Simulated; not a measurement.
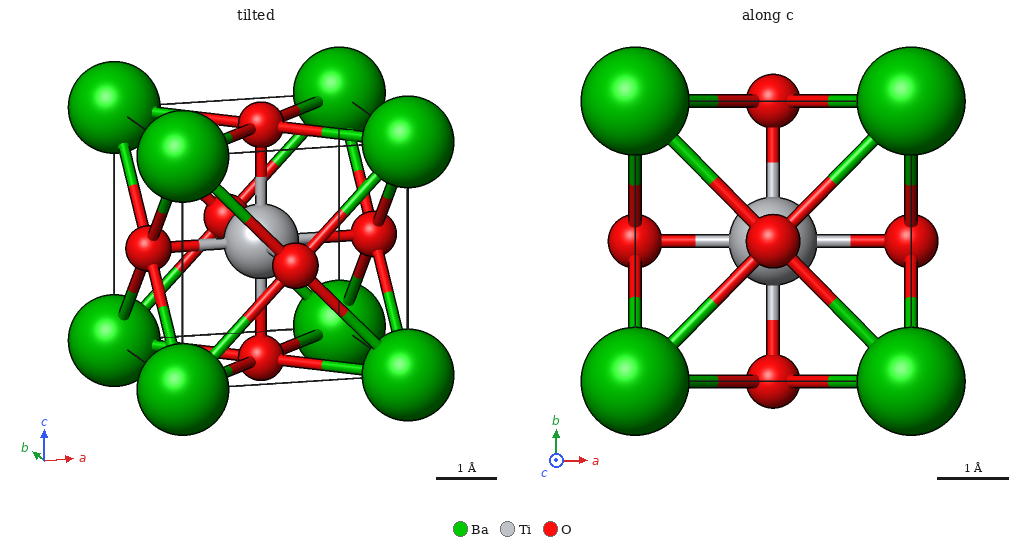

Structure drawing (ball-and-stick), viewed slightly off an axis and along the c axis. Atoms at the boundary of the unit cell (the box) are drawn once for each face, edge or corner they touch.

BaTiO3, a = 3.934 Å, b = 3.994 Å, c = 3.994 Å, α = 90.00°, β = 90.00°, γ = 90.00°. Strictly the space group is P4/mmm (No. 123, within 0.01 Å). It is a distorted form of a primitive cubic structure, space group Pm-3m (No. 221) within 0.25 Å: cubic perovskite. Its origin is a structure type filled with these elements by a generator (whether the compound takes this form wasn't checked). The cell was then strained or its atoms displaced on purpose. It was the input of a calculation with the program.

This one geometry was computed with an electronic-structure code (DFT, plane waves, PAW) at three levels of theory: HSE06, r2SCAN and PBE. It was relaxed with r2SCAN and then strained.

**Which level gives the highest pressure at this volume, and what does that say about its equilibrium volume?**

Highest: PBE (6.0 GPa), which points to the largest equilibrium volume. Lowest, with the smallest volume: HSE06 (0.5 GPa). Levels within 0.5 GPa of each other can't be told apart.

**How does the band gap change with the level of theory?**

PBE: a gap of 1.82 eV, indirect; r2SCAN: a gap of 2.18 eV, indirect; HSE06: a gap of 3.22 eV, indirect.

**Collect the results in a table.**

| level | cutoff (eV) | k-mesh of the run's cell | gap (eV) | pressure (GPa) |
| --- | --- | --- | --- | --- |
| HSE06 | 420 | 4×4×4 | 3.22 | 0.5 |
| r2SCAN | 500 | 6×6×6 | 2.18 | 2.9 |
| PBE | 420 | 6×6×6 | 1.82 | 6.0 |

Gaps are taken on the k-mesh, the band path or extra points of each run.

Wall-clock times with 5 atoms in the input: PBE single point, 5.8 s; r2SCAN single point, 11 s; HSE06 single point, 2.9 min. They ran on 4 threads of Intel Xeon at 2.5 GHz (Skylake/Cascade Lake). Launch command: `dft run input.yaml --threads 4 --pin off --max-ram 4608MiB --backend cpu --events-out ev --progress --plain --runs-dir out`. This isn't a like-for-like benchmark. The hosts were shared with other jobs. The program was a development build.
